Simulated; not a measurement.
Geometry relaxation of C (part 1 of 2)

C (Fm-3m, 1 atom in the cell), computed with DFT, LDA, PAW with the program's default frozen-core files, scalar-relativistic, no spin polarisation.

The structure was built on a prototype by a generator; it need not be a known phase. It belongs to a series of runs on one base structure; here: cell relaxed at zero pressure. Figures and captions count atoms from 1; the log counts them from 0 in places.

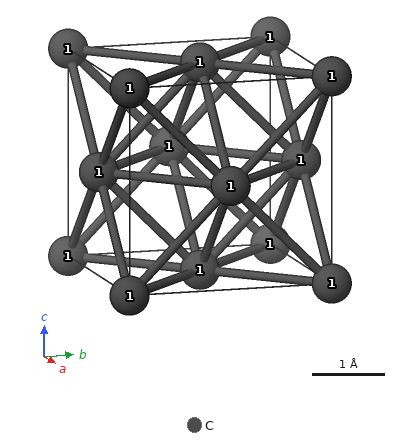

*The structure as given in the input (ball-and-stick view of the cell 4 times as large as that of the calculation, set on its symmetry axes, seen slightly off an axis; atoms are numbered from 1 in the order of the input). An atom can appear more than once, as a periodic image.*

Near neighbours in the periodic cell (some may lie outside the picture): C has 12 C at 2.09 Å.

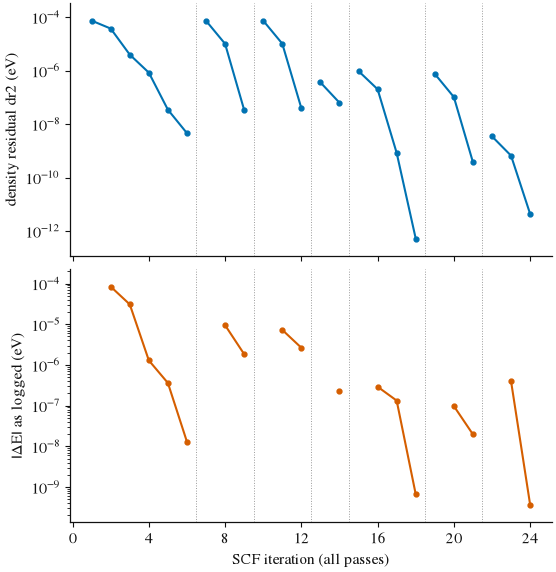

*Convergence of the self-consistent field: density residual dr2 and size of the energy change against the SCF iteration. The dotted lines part the SCF passes of the relaxation: geometry steps, rejected trials and re-solves on a re-selected basis.*

The 7 passes take 2 to 6 iterations each, 24 in all.

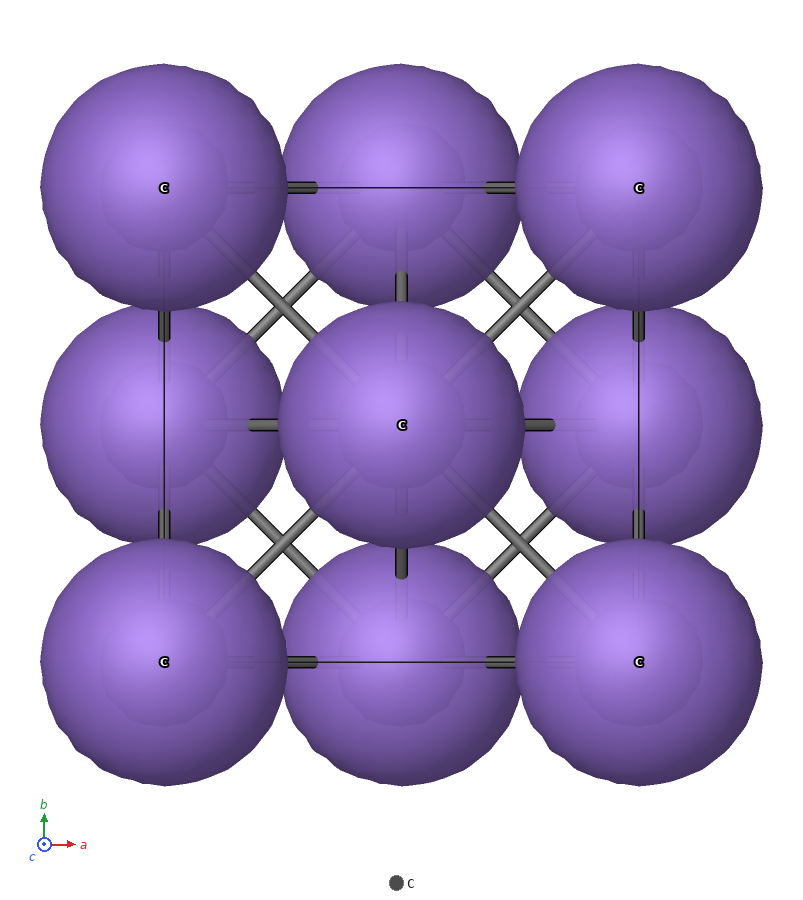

*Isosurface of the ELF at 0.65 (purple), seen along the c axis. Core shells and regions of very low density are left out. Sticks mark near contacts. The outline is the cell set on symmetry axes.*

The fields are those of the smooth PAW valence density.

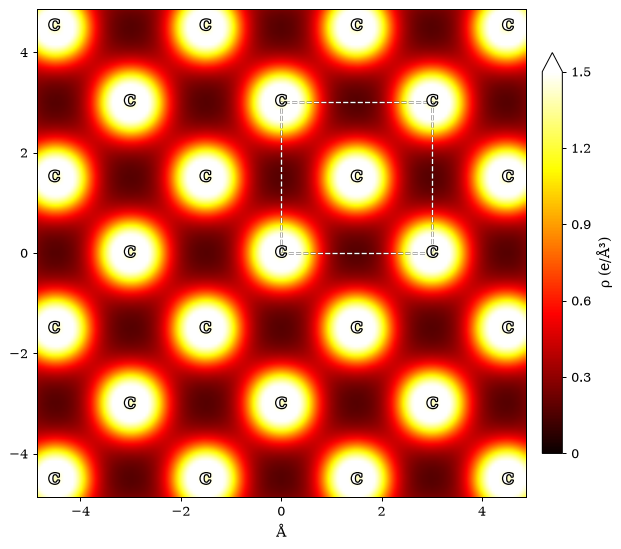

*Valence electron density on the (010) plane of the conventional cell.*

Atoms in the plane: C. C–C (2.13 Å): the density is about 0.44 e/Å³ at the midpoint. Away from the nuclei the density in this plane falls to 0.17 e/Å³ at its lowest.

The input and output of the run follow.

**Input file**
```yaml
crystal:
  lattice:
    - [0.0, 1.4812480342, 1.4812480342]
    - [1.4812480342, 0.0, 1.4812480342]
    - [1.4812480342, 1.4812480342, 0.0]
  atoms:
    - { symbol: C, position: [0.0, 0.0, 0.0] }
kpoints:
  mp_grid: { grid: [23, 23, 23] }
scf:
  occupations: { method: fermi_dirac, width: 0.1 }
hamiltonian:
  xc: lda
  pseudopotentials: { kind: paw }
output:
  forces: true
  stress: true
  write_density: true
  write_potential: true
  elf: true
  volumetric_format: npy
relax:
  f_tol: 0.005
  max_steps: 40
  cell: {}
```

Launched with:
```bash
dft run input.yaml --threads 1 --pin off --max-ram 3584MiB --backend cpu --events-out ev --progress --plain --runs-dir out
```

**What the program printed**
```
Engine: dft, aarch64-unknown-linux-gnu
Pseudopotentials: kind: paw
Pseudopotential: C, paw, valence charge 4, recommended cutoff 420 eV (normal), C.paw
Functional definition: SPW92
  exchange = slater_x
  correlation = pw_c
Crystal: 1 atoms, lattice volume = 6.500 Å³
Basis set: ecut = 420 eV, 137 PW (Γ)
Bands: 6, of which v1, the nominal top of the filled ones, is band 2 counted from 1 (1 counted from 0)
Symmetry: 48 space group operations
Space group: Fm-3m (ITA 225), of the structure as read, at distance tolerance 1.9e-5 Å
k-points: 364 of 12167
Non-local potential: C, projectors of the file, l = 0: 2, l = 1: 2, l = 2: 1
PAW form: soft (Blöchl's): semilocal exchange-correlation on the pseudo side does not see the compensation charge
PAW frozen core: C, regenerated for the run's functional, and the local potential with it (the file was generated under x = pbe(κ = 0.804, μ = 0.2195149727645171), c = pbe(β = 0.06672455060314922))
PAW one-centre angular grid: C, 110 points (default); XC on 64 Gauss nodes
Initial density: superposition of atomic densities (neutral atoms: chi_scale 0, normalization atom), corrected by the library's trained network
Initial wavefunctions: pseudopotential atomic-orbital guess
Functional: x = slater, c = lda
SCF iter   1: F=—  HF=-238.361597 eV  |F-HF|=—  |Δ(HF+E_count)|=         —  Δρ=2.57e-3  dr2=7.35e-5  ethr=1.77e-3  ⟨swp⟩=4.8  Hψ=16865  notcnv=0
preconditioner: auto → none  [metal: Δε(μ)=0.038 eV  Ē_g=21.775 eV  σ=0.100 eV  W_gap=0.09  n_scr=0 (ndim 8)  ℏωp=29.1 eV  f_vac=0.000  D(μ)=0.33/eV (n_scr^D=0)]
SCF iter   2: F=—  HF=-238.361513 eV  |F-HF|=—  |Δ(HF+E_count)|=   8.38e-5  Δρ=1.43e-3  dr2=3.71e-5  ethr=1.84e-6  ⟨swp⟩=1.4  Hψ=5276  notcnv=0
SCF iter   3: F=—  HF=-238.361544 eV  |F-HF|=—  |Δ(HF+E_count)|=   3.07e-5  Δρ=3.44e-4  dr2=3.93e-6  ethr=9.26e-7  ⟨swp⟩=2.0  Hψ=2831  notcnv=0
SCF iter   4: F=—  HF=-238.361543 eV  |F-HF|=—  |Δ(HF+E_count)|=   1.29e-6  Δρ=1.45e-4  dr2=8.35e-7  ethr=9.82e-8  ⟨swp⟩=1.0  Hψ=2124  notcnv=0
iter 5 did not close the SCF: its close was put off for the readings that it lacked (scf_convergence_deferred on its scf_iter line)
SCF iter   5: F=-238.361542 eV  HF=-238.361542 eV  |F-HF|=1.94e-8  |Δ(HF+E_count)|=   3.60e-7  Δρ=2.95e-5  dr2=3.43e-8  ethr=2.09e-8  ⟨swp⟩=2.0  Hψ=2817  notcnv=0
SCF iter   6: F=-238.361542 eV  HF=-238.361542 eV  |F-HF|=2.63e-9  |Δ(HF+E_count)|=   1.29e-8  Δρ=1.07e-5  dr2=4.55e-9  ethr=8.57e-10  ⟨swp⟩=4.0  Hψ=7552  notcnv=0
SCF 1 converged in 6 iterations: F = -238.361542 eV  dr2 = 4.55e-9
  greatest PAW one-centre occupation: 0.743 electrons in one spin orbital (limit 2), on the C atom at site 0 (counted from 0), in its partial waves of l = 0
relax step   1: F+E_penalty+E_count = -238.36154233 eV  Δ(F+E_penalty+E_count) = +0.000e0 eV  max|allowed force component| = 0.000e0 eV/Å  Δτ_max = 0.0000 Å  P = +10.175 GPa  Ω = 6.500 Å³  (6 SCF iters, dr2 threshold 1.00e-7 eV, accepted)
Crystal: 1 atoms, lattice volume = 6.657 Å³
Initial density: handed on by an earlier stage of this run
Initial wavefunctions: those handed on with the density
iter 1 solved again at ethr=1.85e-6 eV; its pass at ethr=3.10e-3 eV (dr2=7.41e-5 eV) is discarded
SCF iter   1: F=—  HF=-238.368220 eV  |F-HF|=—  |Δ(HF+E_count)|=         —  Δρ=1.33e-3  dr2=7.27e-5  ethr=1.85e-6  ⟨swp⟩=1.0  Hψ=20539  notcnv=0
preconditioner: auto → none  [metal: Δε(μ)=0.079 eV  Ē_g=21.462 eV  σ=0.100 eV  W_gap=0.19  n_scr=0 (ndim 8)  ℏωp=28.8 eV  f_vac=0.000  D(μ)=0.34/eV (n_scr^D=0)]
SCF iter   2: F=—  HF=-238.368210 eV  |F-HF|=—  |Δ(HF+E_count)|=   9.46e-6  Δρ=4.98e-4  dr2=9.98e-6  ethr=1.82e-6  ⟨swp⟩=1.0  Hψ=2201  notcnv=0
SCF iter   3: F=-238.368212 eV  HF=-238.368212 eV  |F-HF|=1.01e-7  |Δ(HF+E_count)|=   1.84e-6  Δρ=3.80e-5  dr2=3.36e-8  ethr=2.50e-9  ⟨swp⟩=4.3  Hψ=8564  notcnv=0
SCF 2 converged in 3 iterations: F = -238.368212 eV  dr2 = 3.36e-8
  greatest PAW one-centre occupation: 0.744 electrons in one spin orbital (limit 2), on the C atom at site 0 (counted from 0), in its partial waves of l = 0
relax step   2: F+E_penalty+E_count = -238.36821200 eV  Δ(F+E_penalty+E_count) = -6.670e-3 eV  max|allowed force component| = 0.000e0 eV/Å  Δτ_max = 0.0000 Å  P = +5.069 GPa  Ω = 6.657 Å³  energy of the carried Pulay correction = -7.388e-4 eV  (3 SCF iters, dr2 threshold 1.00e-7 eV, accepted)
Crystal: 1 atoms, lattice volume = 6.820 Å³
iter 1 solved again at ethr=1.87e-6 eV; its pass at ethr=3.10e-3 eV (dr2=7.48e-5 eV) is discarded
SCF iter   1: F=—  HF=-238.370160 eV  |F-HF|=—  |Δ(HF+E_count)|=         —  Δρ=1.32e-3  dr2=7.34e-5  ethr=1.87e-6  ⟨swp⟩=1.0  Hψ=20534  notcnv=0
preconditioner: auto → none  [metal: Δε(μ)=0.067 eV  Ē_g=21.149 eV  σ=0.100 eV  W_gap=0.16  n_scr=0 (ndim 8)  ℏωp=28.4 eV  f_vac=0.000  D(μ)=0.36/eV (n_scr^D=0)]
SCF iter   2: F=—  HF=-238.370153 eV  |F-HF|=—  |Δ(HF+E_count)|=   7.25e-6  Δρ=4.97e-4  dr2=1.01e-5  ethr=1.83e-6  ⟨swp⟩=1.0  Hψ=2202  notcnv=0
SCF iter   3: F=-238.370156 eV  HF=-238.370156 eV  |F-HF|=1.12e-7  |Δ(HF+E_count)|=   2.64e-6  Δρ=4.07e-5  dr2=3.91e-8  ethr=2.50e-9  ⟨swp⟩=4.3  Hψ=8548  notcnv=0
SCF 3 converged in 3 iterations: F = -238.370156 eV  dr2 = 3.91e-8
  greatest PAW one-centre occupation: 0.746 electrons in one spin orbital (limit 2), on the C atom at site 0 (counted from 0), in its partial waves of l = 0
relax step   3: F+E_penalty+E_count = -238.37015580 eV  Δ(F+E_penalty+E_count) = -1.944e-3 eV  max|allowed force component| = 0.000e0 eV/Å  Δτ_max = 0.0000 Å  P = +0.309 GPa  Ω = 6.820 Å³  energy of the carried Pulay correction = -1.490e-3 eV  (3 SCF iters, dr2 threshold 1.00e-7 eV, accepted)
Crystal: 1 atoms, lattice volume = 6.831 Å³
iter 1 solved again at ethr=9.12e-9 eV; its pass at ethr=3.10e-3 eV (dr2=3.65e-7 eV) is discarded
SCF iter   1: F=—  HF=-238.370117 eV  |F-HF|=—  |Δ(HF+E_count)|=         —  Δρ=9.89e-5  dr2=3.61e-7  ethr=9.12e-9  ⟨swp⟩=1.2  Hψ=19167  notcnv=0
preconditioner: auto → none  [metal: Δε(μ)=0.072 eV  Ē_g=21.129 eV  σ=0.100 eV  W_gap=0.17  n_scr=0 (ndim 8)  ℏωp=28.4 eV  f_vac=0.000  D(μ)=0.36/eV (n_scr^D=0)]
SCF iter   2: F=-238.370117 eV  HF=-238.370117 eV  |F-HF|=8.94e-8  |Δ(HF+E_count)|=   2.25e-7  Δρ=4.34e-5  dr2=6.26e-8  ethr=2.50e-9  ⟨swp⟩=4.6  Hψ=8052  notcnv=0
SCF 4 converged in 2 iterations: F = -238.370117 eV  dr2 = 6.26e-8
relax step   4: F+E_penalty+E_count = -238.37011747 eV  Δ(F+E_penalty+E_count) = +3.833e-5 eV  max|allowed force component| = 0.000e0 eV/Å  Δτ_max = 0.0000 Å  P = +0.013 GPa  Ω = 6.831 Å³  energy of the carried Pulay correction = -1.539e-3 eV  (2 SCF iters, dr2 threshold 1.00e-7 eV, accepted)
Initial wavefunctions: pseudopotential atomic-orbital guess (no wavefunctions were taken with the density)
iter 1 solved again at ethr=7.14e-7 eV; its pass at ethr=3.10e-3 eV (dr2=2.86e-5 eV) is discarded
```

The run behind this took 6.7 s of wall time on one thread of Arm Neoverse V2, with a peak memory of 0.28 GiB. The host was shared with other jobs. The program was a development build.
